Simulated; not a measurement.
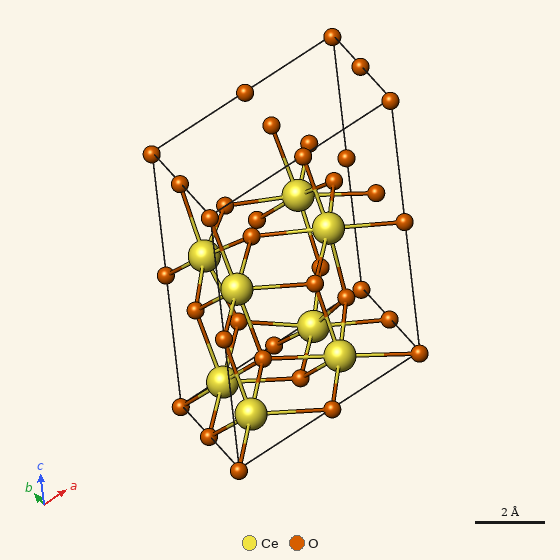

Crystal structure, ball-and-stick style, seen slightly off an axis. The edges of the supercell are marked. The host is CeO₂, in a cell of 24 sites, and the cell carries a charge of +1.

Identify the point defect.

An oxygen vacancy. Around the empty site lie six O and four Ce at about 2.5 Å.

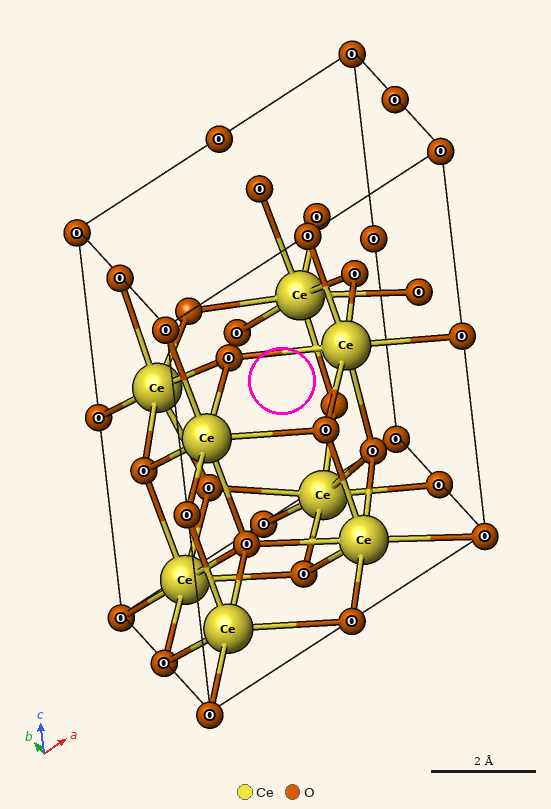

The same cell with a ring at the defect's site.

The atoms were relaxed in the host's cell with the program, DFT PBE+U, scalar-relativistic, plane waves, PAW.

The PBE+U relaxation behind this took 13 min of wall time on 8 threads of Intel Xeon Platinum 8259CL (Skylake/Cascade Lake). Shared machine; development build.
